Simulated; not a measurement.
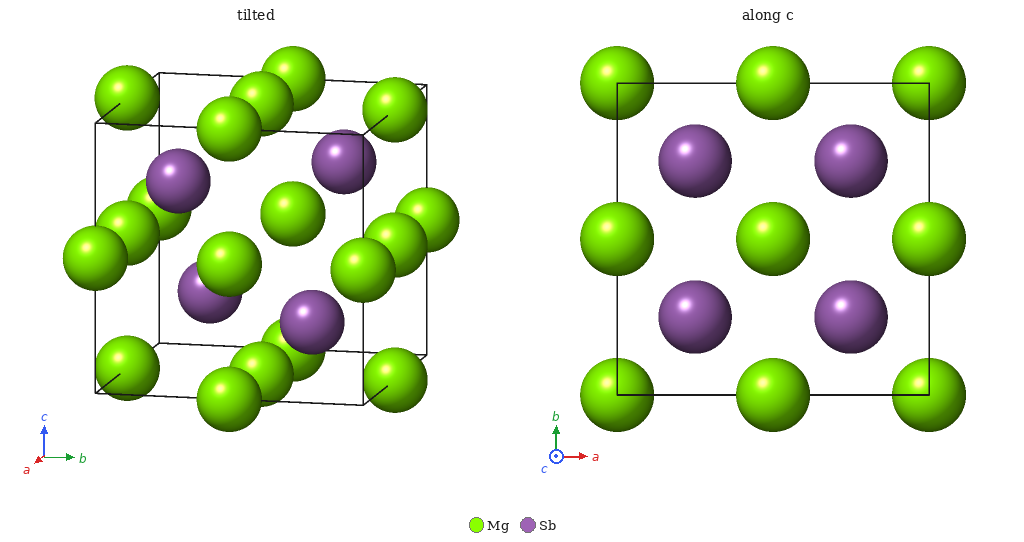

An orthographic spheres-only view of the structure, slightly off an axis and along the c axis. Thin lines show the conventional unit cell, with boundary atoms drawn in all their periodic places. Cell: a = 6.51 Å, b = 6.51 Å, c = 6.51 Å, α = 90.00°, β = 90.00°, γ = 90.00°.

The picture shows a generated cell, made by putting these elements into a known structure type (the compound may or may not exist in this form); the geometry isn't optimised. A calculation with the program used it as input.

**What is this?**

The stoichiometry is Mg$_{3}$Sb$_{2}$. The symmetry is that of Pn-3m (No. 224), on a primitive cubic lattice. It has 10 atoms to the cell (6 Mg, 4 Sb). About every Mg there are four Sb in a tetrahedral arrangement at about 2.8 Å. Each Sb has six Mg at about 2.8 Å.

Calculation details: DFT, PAW plane waves, PBE0; a plane-wave cutoff of 420 eV, k-mesh 4×4×4, Gaussian smearing of 0.038 eV, no spin polarisation.

**How large a gap does the method give, if there is one?**

A semiconductor at this level, with a gap of 1.64 eV on the k-mesh.

**Give the Bader charge of each element.**

Mg +1.54 e; Sb -2.31 e.

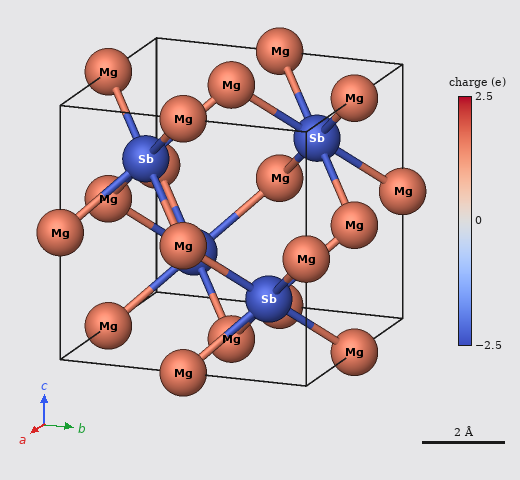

The atoms coloured by those charges. The run's cell of 10 atoms is drawn.

**Has the structure come to rest?**

No. All forces vanish to within 0.01 eV/Å. The pressure is 2.2 GPa, so the cell would expand.

Time and hardware: the run behind this (10 atoms in its input) took 3.4 min of wall time on 2 threads of Intel Xeon Platinum 8488C (Sapphire Rapids), with a peak memory of 4.9 GiB. Command: `dft run input.yaml --threads 2 --pin off --max-ram 5632MiB --backend cpu --events-out ev --progress --plain --runs-dir out`. The host was shared, so the time is rough. The program was a development build.
